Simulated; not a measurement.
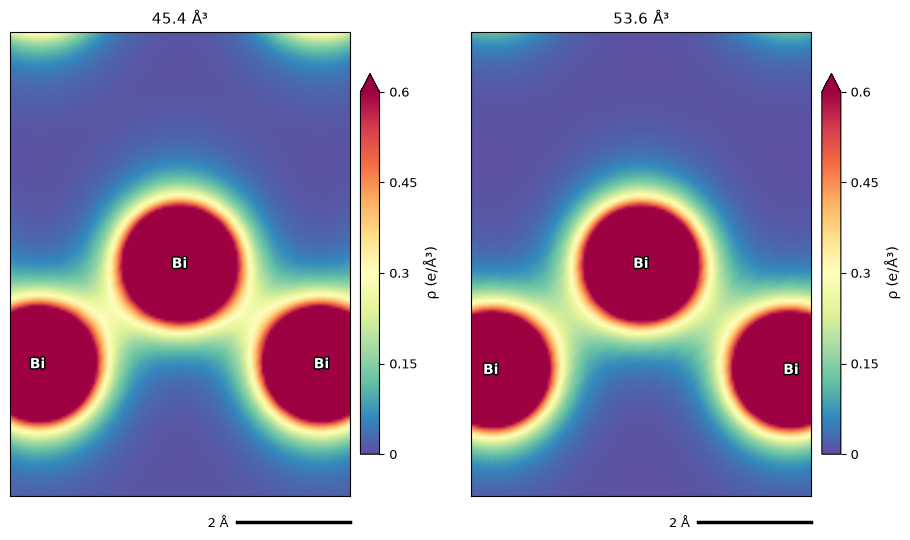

Bi. The valence charge density (pseudo) of cells scaled evenly to different volumes (given per atom above each panel), on the (11̄0) plane of each (indices in the axes of the cell below), at one length scale and on one colour scale.

A generated structure, not necessarily the stable one.

Method: DFT, BLYP, plane waves (420 eV) with PAW, scalar-relativistic.

In a PAW calculation such maps are meaningful between the atoms, not at the nuclei.

The largest cell:

```yaml
crystal:
  lattice:
    - [0.00000, 3.77022, 3.77022]
    - [3.77022, 0.00000, 3.77022]
    - [3.77022, 3.77022, 0.00000]
  atoms:
    - { symbol: Bi, position: [0.12500, 0.12500, 0.12500] }
    - { symbol: Bi, position: [0.87500, 0.87500, 0.87500] }
```

| volume (Å³/atom) | Bi–Bi contact in the plane (Å) | ρ at its midpoint (e/Å³) | 
| --- | --- | --- |
| 45.35 | 3.088 | 0.272 | 
| 51.53 | 3.223 | ? | 
| 53.59 | 3.265 | 0.216 | 

Q: Estimate the missing row, and compare with the calculation.

A: Over the known rows ln ρ falls by 1.30 per Å of Bi–Bi distance (the line through the two), which gives 0.228 e/Å³ at 3.223 Å; the calculation gives 0.228 e/Å³.

Cost: 3 timed runs behind this (inputs of 2 atoms) needed 2.1 to 4.5 s of wall time each, on 2 threads of Arm Neoverse V1. Launch command: `dft run input.yaml --threads 2 --pin off --max-ram 5120MiB --backend cpu --events-out ev --progress --plain --runs-dir out`. The hosts were shared, and the program was a development build.
